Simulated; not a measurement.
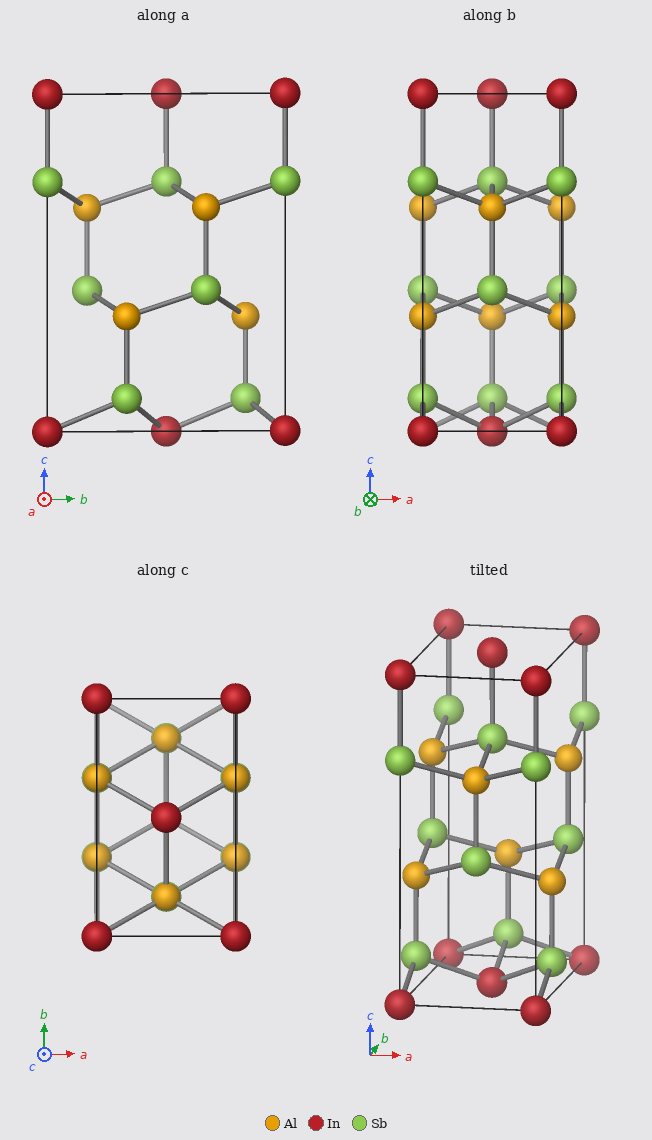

Drawn in the ball-and-stick manner and seen along the a axis, along the b axis, along the c axis and slightly off an axis. The lines enclose the unit cell; boundary atoms appear with their images.

Lattice parameters: a = 4.5207 Å, b = 7.7465 Å, c = 10.9999 Å, α = 89.663°, β = 89.982°, γ = 89.997°.

**Set out the cell and atoms as a CIF in P1 with every atom of the cell, with free fractional coordinates to two decimals.**

```cif
data_structure
_symmetry_space_group_name_H-M 'P 1'
_symmetry_Int_Tables_number 1
_cell_length_a 4.5207
_cell_length_b 7.7465
_cell_length_c 10.9999
_cell_angle_alpha 89.663
_cell_angle_beta 89.982
_cell_angle_gamma 89.997
_cell_volume 385.20
loop_
_atom_site_label
_atom_site_type_symbol
_atom_site_fract_x
_atom_site_fract_y
_atom_site_fract_z
_atom_site_occupancy
Al1 Al 0.50 0.83 0.34 1
Al2 Al 0.00 0.33 0.34 1
Al3 Al 0.00 0.67 0.66 1
Al4 Al 0.50 0.17 0.66 1
In1 In 0.00 0.00 0.00 1
In2 In 0.50 0.50 0.00 1
Sb1 Sb 0.00 0.00 0.74 1
Sb2 Sb 0.50 0.50 0.74 1
Sb3 Sb 0.50 0.83 0.10 1
Sb4 Sb 0.00 0.33 0.10 1
Sb5 Sb 0.00 0.67 0.42 1
Sb6 Sb 0.50 0.17 0.42 1
```

The structure comes from a structure type filled with these elements by a generator (whether the compound takes this form wasn't checked). Atoms and cell were optimised with the program, DFT PBE, scalar-relativistic, plane waves, PAW.

Time and hardware: the PBE cell relaxation behind this (12 atoms in its input) took 49 s of wall time on 4 threads of Arm Neoverse V2, with a peak memory of 1 GiB. The command was `dft run input.yaml --threads 4 --pin off --max-ram 8192MiB --backend cpu --events-out ev --progress --plain --runs-dir out`. The host was shared, and the program was a development build.
